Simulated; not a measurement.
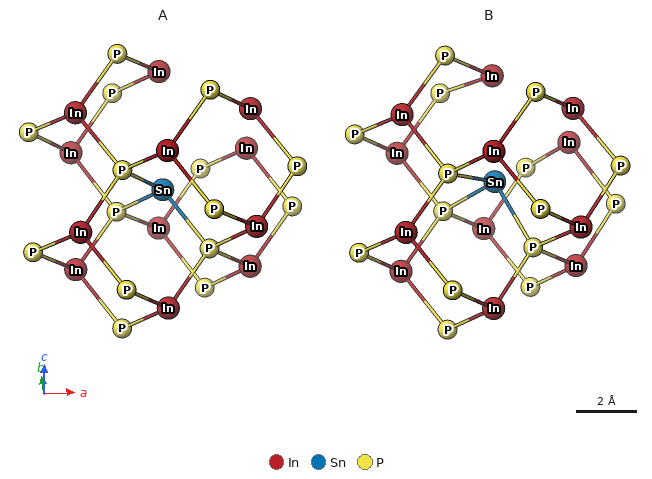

Two geometries of a defect cell of composition In₃₁SnP₃₁, drawn at one scale. One is the start of a relaxation, the other its converged end. The picture is a ball-and-stick view of the atoms within 5.8 Å of the atom that moves most (axes of the cell of the calculation (origin shifted)), seen from a free direction.

The calculation used an electronic-structure code, DFT, PBEsol, PAW, plane waves. Settings: plane-wave cutoff 420 eV; k-point mesh 1 × 1 × 1; mesh shifted by (0.25, 0.25, 0.25); no spin polarisation; atoms relaxed in a fixed cell; force threshold 0.03 eV/Å; at most 80 steps.

Which geometry has the lower energy?

Answer. Structure B is the relaxed one. The energy falls by 1.068 eV per cell of the calculation in 4 geometry steps. The largest force component goes from 1.3 to 0.012 eV/Å. The largest move is that of the Sn atom, 0.36 Å along [1 1 1]. Largest moves by element: Sn 0.36 Å, In 0.29 Å, P 0.15 Å. The lattice vectors keep their values. Among the contacts that change: P–Sn 2.525 → 2.628 Å, In–P 2.526 → 2.602 Å, P–Sn 2.560 → 2.628 Å, In–P 2.476 → 2.535 Å. Bond angles that change, for instance: In–P–Sn 107.1° → 119.3°, P–Sn–P 110.6° → 99.9°, In–P–Sn 109.4° → 119.4°. Cost: 4.7 s on 1 × NVIDIA GB200 with 8 threads of Arm Neoverse-V2, peak memory 2 GiB.
